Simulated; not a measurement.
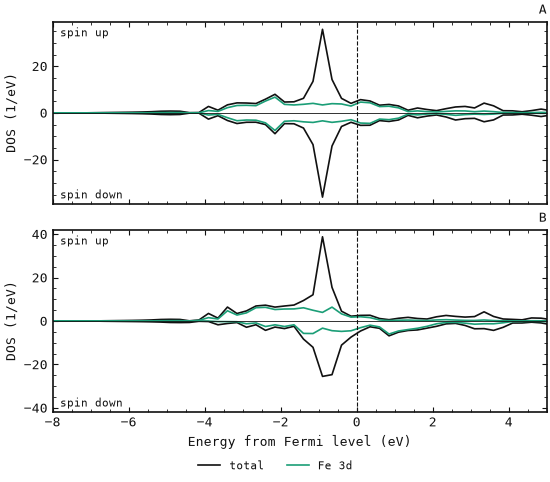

Spin-resolved densities of states of YbFe2, space group P1, 6 atoms in the cell, a distorted cell, in two magnetic states on the same cell (spin down negative; each from its own Fermi level). DFT with PBE, PAW plane waves, Ueff = 3.36 eV on Yb f, spin-polarised, 4×5×5 k mesh, 420 eV cutoff, Fermi-Dirac smearing of 0.1 eV.

Which panel is which state: ferromagnetic and antiferromagnetic?

A is antiferromagnetic (net moment 0.0 μB, local moments 6.7 μB in all, metal); B is ferromagnetic (net moment 6.8 μB, local moments 8.1 μB in all, metal). Unequal spin channels mark a net moment; equal ones mean that moments cancel or are absent.

Which of these states is lowest in energy?

The ferromagnetic one; the antiferromagnetic state lies 67 meV an atom higher. Other orders weren't compared here.

The atoms aren't at rest in this cell (largest force 1.0 eV/Å), so the relaxed material can differ. Spin-orbit coupling is left out, which matters for Yb.

Timing: of two timed runs behind this (inputs of 6 atoms), the shorter needed 4.2 min of wall time and the longer 4.9 min, on one thread (processor not recorded). The program was a development build.
